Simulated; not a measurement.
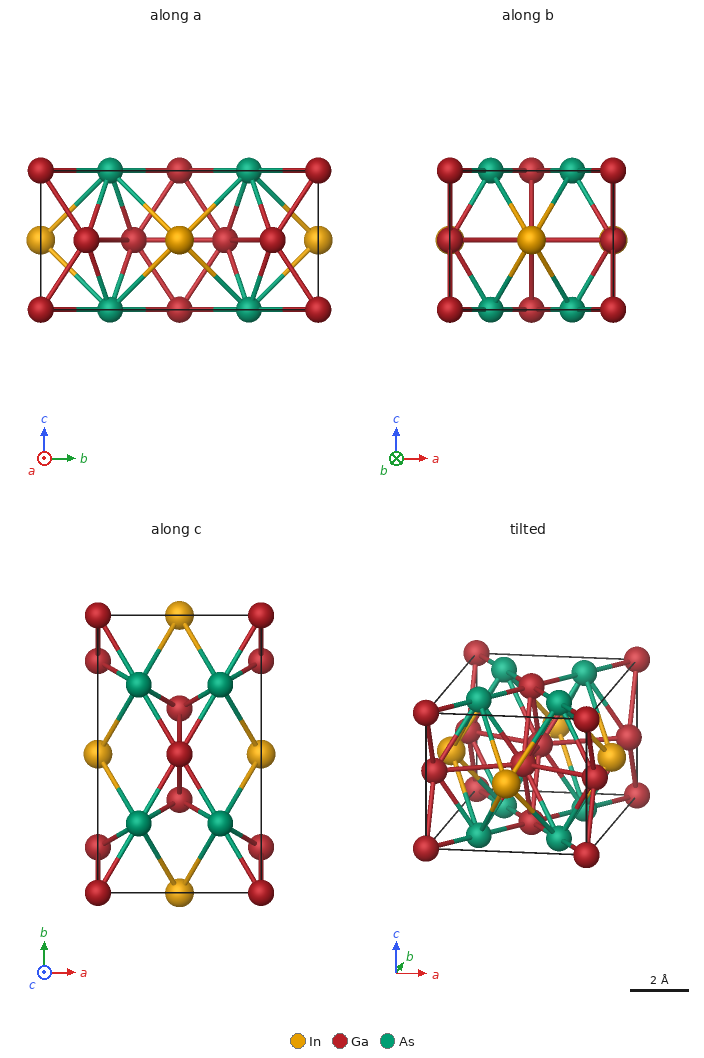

The figure gives a ball-and-stick picture of the atoms, viewed along the a axis, along the b axis, along the c axis and slightly off an axis. The conventional unit cell is drawn as a box.

Lattice parameters: a = 5.683 Å, b = 9.663 Å, c = 4.843 Å, α = 90.00°, β = 90.00°, γ = 90.00°.

> Give the atomic positions as a table of Wyckoff sites, with free fractional coordinates to two decimals.

Space group Cmmm (No. 65).
```csv
atom,site,x,y,z
In,2c,0.50,0.00,0.50
Ga,4j,0.50,0.34,0.50
Ga,2a,0.50,0.50,0.00
As,4e,0.75,0.75,0.00
```

It goes back to a structure type filled with these elements by a generator (whether the compound takes this form wasn't checked). What is shown is the relaxed result from the program, DFT PBE, scalar-relativistic, plane waves, PAW.

The PBE cell relaxation behind this (6 atoms in its input) took 15 min on one thread of Intel Xeon at 2.5 GHz (Skylake/Cascade Lake), with a peak memory of 0.81 GiB. The host was shared, and the program was a development build.
